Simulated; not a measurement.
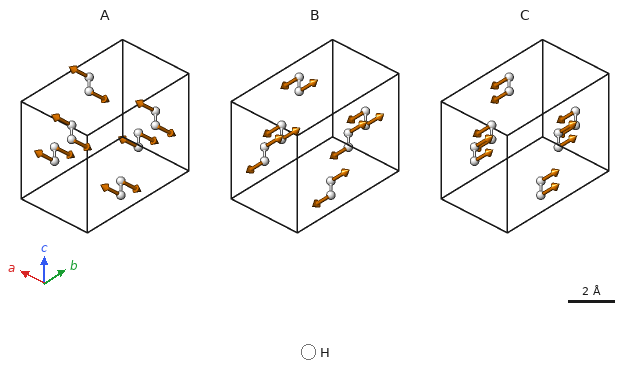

Modes of a crystal of H (a generated structure), space group Cmcm (No. 63), at the zone centre. Displacements are drawn as orange arrows; their common scale and sign are arbitrary. Style: ball-and-stick. Shown: the conventional cell (2 times the calculation's cell), from a free direction. Lengths and directions refer to the drawn axes.

Theory: DFT PBE, scalar-relativistic, plane waves, PAW.

Frequencies are those without the non-analytic (LO–TO) term.

**Which are infrared-active and which Raman-active?**

A is A_u, silent by symmetry (neither infrared- nor Raman-active) (92i cm⁻¹). B is B₁u, infrared-active by symmetry (89i cm⁻¹). C is A_g, Raman-active by symmetry (83 cm⁻¹). The crystal has a centre of inversion, so no mode is both.

Limits of the set-up: layers or molecules are held without a dispersion correction, so any spacing between them is unreliable.

The PBE phonon run behind this took 83 s of wall time on one thread of Intel Xeon at 2.5 GHz (Skylake/Cascade Lake), with a peak memory of 0.55 GiB. The host was shared, and the program was a development build.
